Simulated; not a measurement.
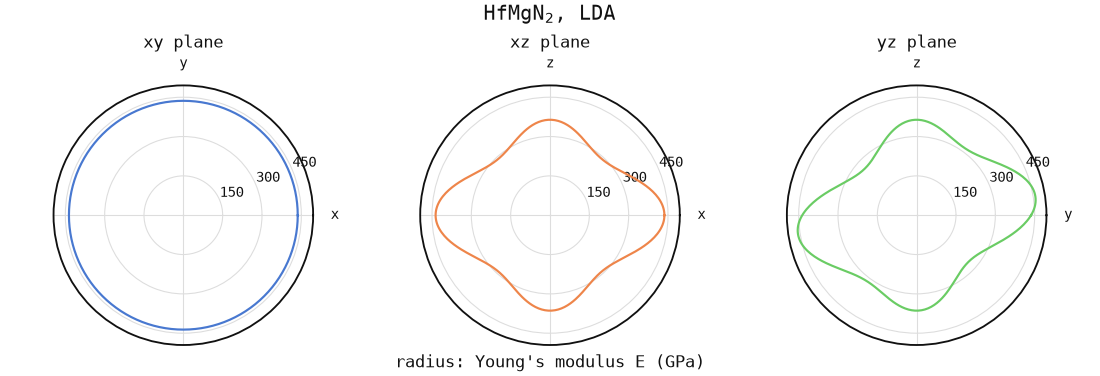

Method: elastic stress-strain coefficients at zero temperature from small strains of the given cell, Voigt order xx yy zz yz xz xy, Cartesian axes of the cell vectors; plane waves with PAW datasets, Γ-centred k mesh. Level: LDA, no spin polarisation.

```tsv
setting	value
wave cutoff	420 eV
k mesh	12×12×12
occupations	fixed
ions	relaxed
strain amplitude	0.002
```

The given structure:
```yaml
crystal:
  lattice:
    - [1.57256, 0.90792, 5.04648]
    - [-1.57256, 0.90792, 5.04648]
    - [0.00000, -1.81583, 5.04648]
  atoms:
    - { symbol: Mg, position: [0.00000, 0.00000, 0.00000] }
    - { symbol: Hf, position: [0.50000, 0.50000, 0.50000] }
    - { symbol: N, position: [0.75407, 0.75407, 0.75407] }
    - { symbol: N, position: [0.24593, 0.24593, 0.24593] }
```

Young's modulus as a function of direction in the xy, xz and yz planes for HfMgN₂, space group R-3m (No. 166) (cell built by us, not taken from a database).

Over all directions E runs from 266 to 458 GPa, a ratio of 1.73. E is 436 GPa along x, 436 GPa along y and 364 GPa along z, and 282 GPa along the body diagonal x + y + z. The Hill averages are K = 205 GPa and G = 147 GPa, Poisson's ratio 0.21; K/G = 1.39.

Input file:
```
crystal:
  lattice:
    - [1.5725570155, 0.9079162162, 5.0464766941]
    - [-1.5725570155, 0.9079162162, 5.0464766941]
    - [0.0, -1.8158324324, 5.0464766941]
  atoms:
    - { symbol: Mg, position: [0.0, 0.0, 0.0] }
    - { symbol: Hf, position: [0.5, 0.5, 0.5] }
    - { symbol: "N", position: [0.7540682494, 0.7540682494, 0.7540682494] }
    - { symbol: "N", position: [0.2459317506, 0.2459317506, 0.2459317506] }
basis:
  ecutwfc: 420
kpoints:
  mp_grid: { grid: [12, 12, 12] }
hamiltonian:
  xc: lda
scf:
  occupations: { method: fixed }
output:
  forces: true
  stress: true
  eigenvalues: true
elastic:
  mode: relaxed_ion
  stencil: two_point
```

The LDA elastic-constant run behind this (4 atoms in its input) took 5.7 min of wall time on one thread (processor not recorded). The program was a development build.
